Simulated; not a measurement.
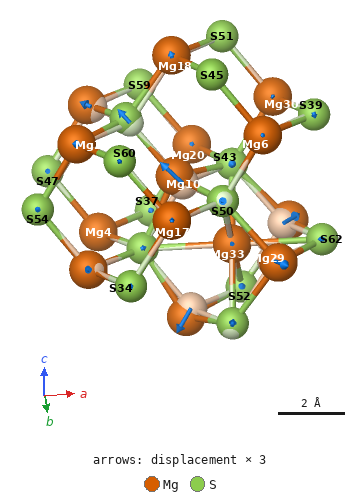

This is a relaxation of a defect cell of composition Mg33S32. The starting structure is drawn faded, the final one solid; blue arrows show the displacements, magnified 3 times.

The picture is a ball-and-stick view of the atoms within 5.0 Å of the atom that moves most (axes of the cell of the calculation (origin shifted)), seen from a free direction.

Computed with DFT, PBEsol, PAW, plane waves. Settings: plane-wave cutoff 420 eV; k-point mesh 1 × 1 × 1; mesh shifted by (0.25, 0.25, 0.25); collinear spin; atoms relaxed in a fixed cell; force threshold 0.03 eV/Å; at most 80 steps.

> Describe the change and its energy.

The atom that moves furthest is a Mg atom (0.33 Å along [−3 −3 2]). By element the largest moves are Mg 0.33 Å, S 0.24 Å. The cell doesn't change. Among the contacts that change: Mg–Mg 2.403 → 2.745 Å, Mg–Mg 2.425 → 2.745 Å, Mg–Mg 2.473 → 2.728 Å, Mg–S 2.483 → 2.345 Å. Among the angles between lasting bonds that change: Mg–S–Mg 108.4° → 125.4°, Mg–S–Mg 109.7° → 125.4°, Mg–S–Mg 109.2° → 124.5°. Over 5 accepted moves (6 points after the start) the energy falls by 1.457 eV per cell of the calculation. The largest force component goes from 1.4 to 0.015 eV/Å. The line search rejected the trial step at point 3 of the run, counted from 0. The program noted that the starting moments weren't kept. Cost: 13 s on 1 × NVIDIA GB300 Max-Q with 8 threads of Arm Neoverse-V2, peak memory 2.1 GiB.
